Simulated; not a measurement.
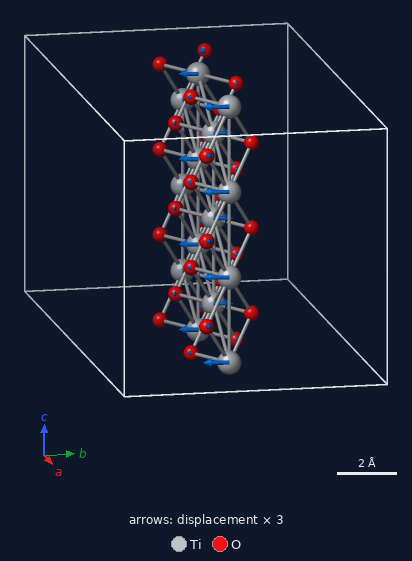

This is a relaxation of a wire of composition TiO$_{2}$. The starting structure is drawn; blue arrows show the displacements (the part carried along by the change of the cell is left out), magnified 3 times.

The picture is a ball-and-stick view of the 3 repeat of the cell, with the vacuum cut short, seen slightly off an axis.

Case: zigzag ribbon, 4 formula units a period, edge spins opposed.

Level of theory: DFT PBE, scalar-relativistic, plane waves, PAW.

Input
```yaml
crystal:
  lattice:
    - [18.5, 0.0, 0.0]
    - [0.0, 11.2, 0.0]
    - [0.0, 0.0, 2.9895007801]
  atoms:
    - { symbol: Ti, position: [0.2900824092, 0.5, 0.5], spin: 1.0 }
    - { symbol: Ti, position: [0.4300274697, 0.5, 1.0] }
    - { symbol: Ti, position: [0.5699725303, 0.5, 0.5] }
    - { symbol: Ti, position: [0.7099175908, 0.5, 1.0], spin: -1.0 }
    - { symbol: O, position: [0.2434340557, 0.5861352263, 0.0], spin: 1.0 }
    - { symbol: O, position: [0.3833791162, 0.5861352263, 0.5] }
    - { symbol: O, position: [0.5233241768, 0.5861352263, 0.0] }
    - { symbol: O, position: [0.6632692373, 0.5861352263, 0.5] }
    - { symbol: O, position: [0.3367307627, 0.4138647737, 0.0] }
    - { symbol: O, position: [0.4766758232, 0.4138647737, 0.5] }
    - { symbol: O, position: [0.6166208838, 0.4138647737, 0.0] }
    - { symbol: O, position: [0.7565659443, 0.4138647737, 0.5], spin: -1.0 }
basis:
  ecutwfc: 420
kpoints:
  mp_grid: { grid: [1, 1, 18] }
hamiltonian:
  xc: pbe
scf:
  occupations: { method: gaussian, width: 0.05 }
output:
  forces: true
  stress: true
  eigenvalues: true
  populations: true
  write_density: true
  write_potential: true
  elf: true
  volumetric_format: npy
magnetization:
  spin_polarized: true
relax:
  adjacent_minimum: "off"
  f_tol: 0.02
  max_steps: 45
  cell: { fix: [a, b, alpha, beta, gamma], stress_tol: 0.03 }
```

Launched with:
```bash
dft run input.yaml --threads 4 --pin off --max-ram 9216MiB --backend cpu --events-out ev --progress --plain --runs-dir out
```

**Atoms of which element are displaced furthest, and by how much?**

Titanium: up to 0.30 Å, against 0.08 Å for oxygen.

**What happened in the run?**

The largest moves relative to the structure's centre, 0.30 Å, are those of Ti1 and Ti4. By element the largest moves are Ti 0.30 Å, O 0.08 Å. Along the periodic axis the drawn cell goes c 8.969 → 8.910 Å (−0.7 %). Some distances before and after: Ti2–O7 1.977 → 2.167 Å, Ti1–O6 1.977 → 1.826 Å, Ti1–O5 1.977 → 1.840 Å, Ti1–O9 1.977 → 2.111 Å. Bond angles that change, for instance: Ti1–O5–Ti1 98.2° → 107.6°, Ti4–O8–Ti4 98.2° → 89.4°, Ti2–O6–Ti2 98.2° → 90.7°. Over 8 accepted moves (10 points after the start) the energy falls by 1.531 eV per cell of the calculation. Largest force component: 3.9 eV/Å at the start, 0.011 eV/Å at the end. The line search rejected the trial step at point 5 of the run, counted from 0. The SCF was repeated once at an unchanged geometry on a basis and grid sized afresh for the cell, which shifted the energy by 3.5 meV per cell of the calculation at most. The program noted that the starting moments weren't kept.

Time and hardware: the PBE cell relaxation behind this (12 atoms in its input) took 1.9 min of wall time on 4 threads of AMD EPYC 9R45 (Zen 5), with a peak memory of 1.6 GiB. The host was shared with other jobs. The program was a development build.
